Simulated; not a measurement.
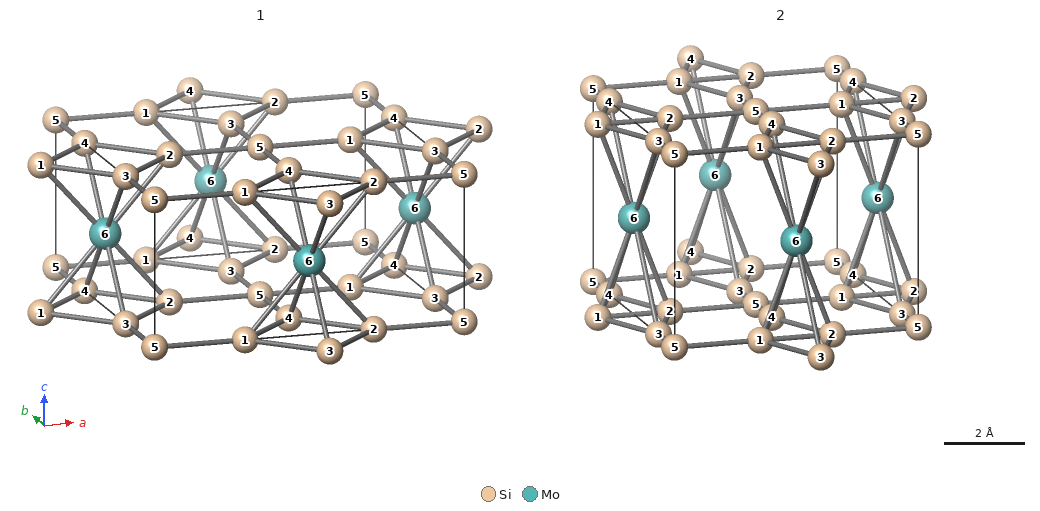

Two geometries of solid Si5Mo (a generated structure, set up in Cmmm) (coarse preliminary run), drawn at one scale. One is the start of a relaxation, the other its converged end. The picture is a ball-and-stick view of the conventional cell (2 times the calculation's cell), seen slightly off an axis. Lengths and directions refer to the drawn axes.

Computed with DFT PBE, scalar-relativistic, plane waves, PAW. (plane-wave cutoff 420 eV; k-point mesh 4 × 4 × 4; occupations gaussian; smearing width 0.1 eV; no spin polarisation; cell and atoms relaxed; force threshold 0.04 eV/Å; at most 70 steps)

Q: Which of the two is the end point?

A: Structure 1 is the relaxed one. The largest moves relative to the cell, 0.77 Å, are those of Si3 and Si4. Si4 goes along −b. Mo stays in place. Cell: a 6.424 → 8.159 Å (+27.0 %), b 6.719 → 8.163 Å (+21.5 %), c 5.016 → 3.832 Å (−23.6 %). Volume +17.9 %. Some distances before and after: Si3–Si4 2.655 → 4.773 Å, Si1–Si2 1.897 → 3.390 Å, Si3–Si5 1.328 → 2.386 Å, Si1–Si3 2.624 → 3.373 Å. Near contacts open: Si1–Si2 (1.90 → 3.39 Å). Among the angles between lasting bonds that change: Mo6–Si2–Mo6 138.6° → 97.0°, Si3–Si2–Si4 129.9° → 90.0°, Si5–Si2–Mo6 110.7° → 131.5°. The space group (tolerance 0.01 Å) goes from Cmmm (No. 65) to P4/mmm (No. 123). The energy falls by 7929 meV per atom in 10 accepted moves (12 points after the start). The largest force component goes from 72 to 0.0061 eV/Å. The pressure goes from 110.62 to −0.05 GPa. At 2 points the geometry stayed and the basis and grid were re-selected for the new cell (energy shift of 18.5 meV per atom at most each time).

Time and hardware: the PBE cell relaxation behind this (6 atoms in its input) needed 50 s of wall time on one thread of Intel Xeon at 2.7 GHz, with a peak memory of 0.42 GiB. Command: `dft run input.yaml --threads 1 --pin off --max-ram 2560MiB --backend cpu --events-out ev --progress --plain --runs-dir out`. The host was shared with other jobs. The program was a development build.
